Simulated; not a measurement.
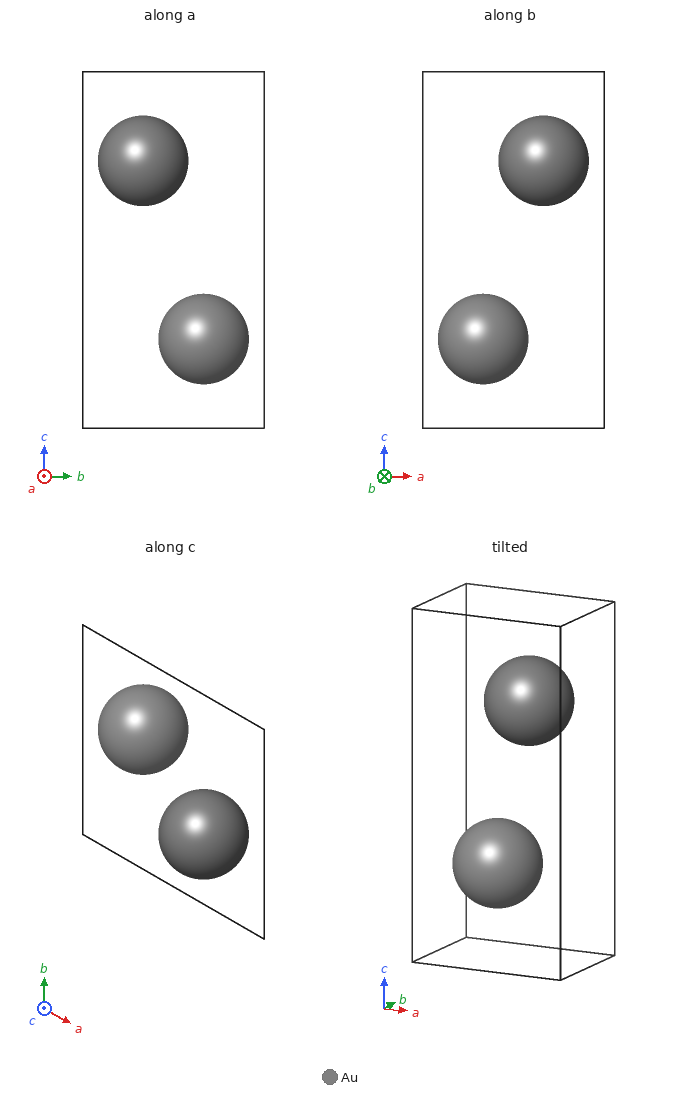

We look at a spheres-only model of the crystal along the a axis, along the b axis, along the c axis and slightly off an axis. Atoms at the boundary of the conventional unit cell (the box) are drawn once for each face, edge or corner they touch.

Lattice parameters: a = 2.9798 Å, b = 2.9798 Å, c = 5.0685 Å, α = 90.000°, β = 90.000°, γ = 120.000°.

Q: Write down what is shown as a CIF in P1 with every atom of the cell.

A:
```cif
data_structure
_symmetry_space_group_name_H-M 'P 1'
_symmetry_Int_Tables_number 1
_cell_length_a 2.9798
_cell_length_b 2.9798
_cell_length_c 5.0685
_cell_angle_alpha 90.000
_cell_angle_beta 90.000
_cell_angle_gamma 120.000
_cell_volume 38.97
loop_
_atom_site_label
_atom_site_type_symbol
_atom_site_fract_x
_atom_site_fract_y
_atom_site_fract_z
_atom_site_occupancy
Au1 Au 0.3333 0.6667 0.2500 1
Au2 Au 0.6667 0.3333 0.7500 1
```

It goes back to a structure type filled with this element by a generator (whether the element takes this form wasn't checked). Earlier steps of the study may have refined or changed the cell and positions. A calculation with the program used it as input.

The run behind this (2 atoms in its input) took 5.9 s (wall time) on 2 threads (processor not recorded). The program was a development build.
